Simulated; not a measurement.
System: Rb2TeI6, space group Fm-3m (No. 225), 9 atoms in the primitive cell, relaxed with r2SCAN; cubic a = 11.770 Å. Starting point: PBE, built-in PAW set, no spin polarisation, no spin-orbit coupling, 2×2×2 k mesh, 420 eV cutoff, fixed occupations. Many-body step: G0W0 with empty bands 1216, screening cutoff 120 eV and frequency treatment contour deformation.

In PBE the smallest gap over these k points is 1.25 eV, with direct gaps of 1.61 eV at L, 1.94 eV at Γ and 2.21 eV at X.

**What does G0W0 give?**

Over the k points that were corrected, the smallest gap goes from 1.25 eV in PBE (Γ to L) to 2.25 eV in G0W0 (X to L), a change of +1.00 eV (+81 %). Counted from the valence top, the lowest empty level moves by +1.00 eV at L, +1.09 eV at Γ and +1.09 eV at X: a spread of 0.09 eV on a mean of 1.06 eV, so one scissor shift describes this level well. The top filled level also moves against the valence top, by −0.12 eV at Γ. The quasiparticle weight (renormalisation factor) lies between 0.72 and 0.75 for the top filled and first empty levels.

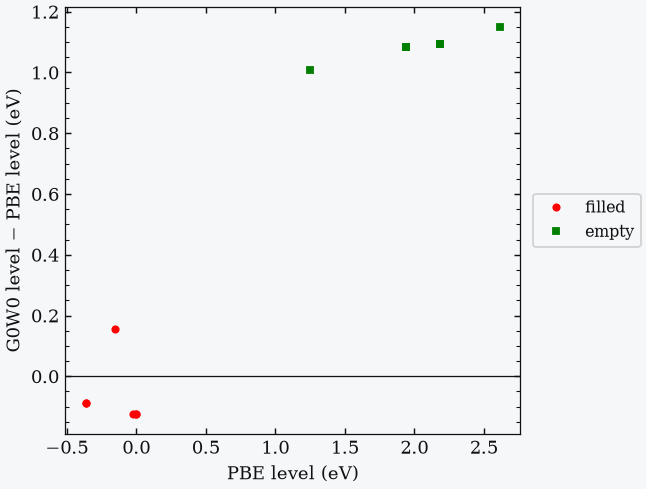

Change of each level from PBE to G0W0 against its PBE energy, both sets counted from their own valence top.

| k point | PBE direct gap (eV) | G0W0 direct gap (eV) |
| --- | --- | --- |
| L | 1.61 | 2.70 |
| Γ | 1.94 | 3.15 |
| X | 2.21 | 3.28 |

The k mesh is coarse (spacing up to 0.46 Å⁻¹), so the values aren't converged. Spin-orbit coupling is left out, which matters for I and Te. The cell was built by a generator and needn't be a form met in nature. Bands, cutoffs and mesh are finite, so these values aren't at the basis limit.

Time and hardware: the run behind this (9 atoms in its input) took 12 min of wall time on 4 threads (processor not recorded). Command: `dft run input.yaml --threads 4 --pin off --max-ram 5529MiB --backend cpu --events-out ev --progress --plain --runs-dir out`. The program was a development build.
